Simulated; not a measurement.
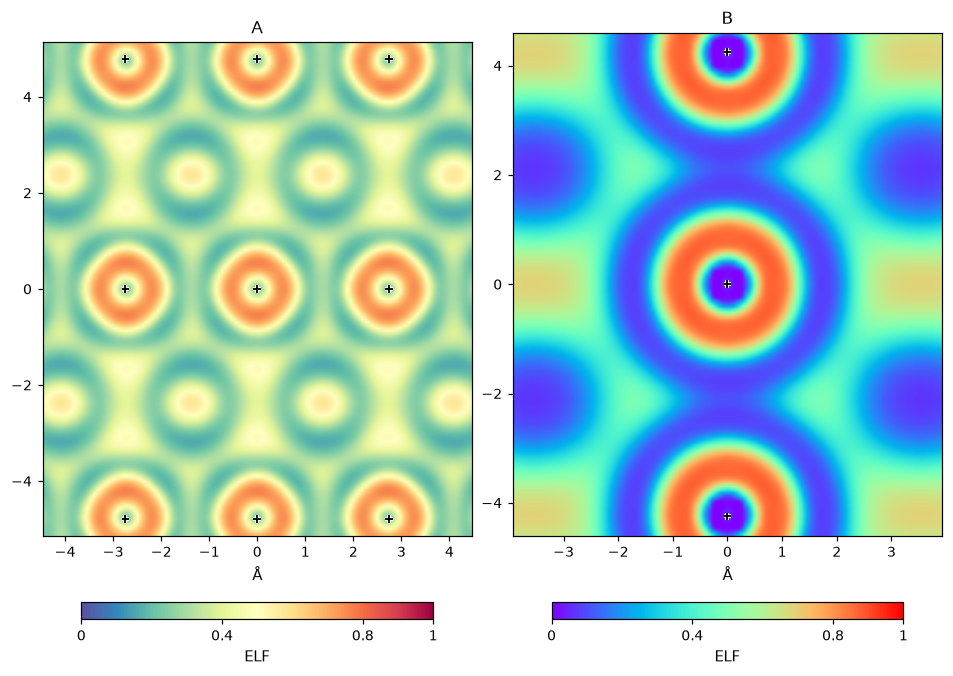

The ELF of 2 systems, each on a plane through atoms (crosses mark nuclei in the plane).

Theory: DFT, revPBE, plane waves (420 eV) with PAW, scalar-relativistic.

System 1: Mo, the (100) plane of the conventional cell. Space group P6₃/mmc; set up as Mo, dhcp; a generated structure, not necessarily the stable one; changed on purpose from its base cell (volume × 0.96); computed pressure about 10 GPa in this cell; computed without spin polarisation.

```xyz
4
Lattice="2.7444 0.0000 0.0000 -1.3722 2.3767 0.0000 0.0000 0.0000 9.5655" Properties=species:S:1:pos:R:3 pbc="T T T"
Mo    0.0000    0.0000    0.0000
Mo    0.0000    0.0000    4.7828
Mo    0.0000    1.5845    2.3914
Mo    1.3722    0.7922    7.1741
```

System 2: Ba, the (100) plane of the conventional cell. Space group P6/mmm; set up as Ba, omega (AlB2-type); a generated structure, not necessarily the stable one; changed on purpose from its base cell (volume × 0.92).

```xyz
3
Lattice="7.1515 0.0000 0.0000 -3.5757 6.1934 0.0000 0.0000 0.0000 4.2484" Properties=species:S:1:pos:R:3 pbc="T T T"
Ba    0.0000    0.0000    0.0000
Ba    0.0000    4.1289    2.1242
Ba    3.5758    2.0644    2.1242
```

Q: Which map belongs to which system?

A: Panel A is system 1, Mo: the plane holds Mo. Mo–Mo (2.74 Å): the ELF is about 0.30 at the midpoint (no shared electron pair shows on this line). Panel B is system 2, Ba: the plane holds Ba. Ba–Ba (4.25 Å): the ELF is about 0.10 at the midpoint; no shared electron pair shows on this line.

Run times: of two timed runs behind this (revPBE equation of state; inputs of 3 to 4 atoms), the shorter took 4.8 s of wall time and the longer 6 s, on 2 threads (processor not recorded). The program was a development build.
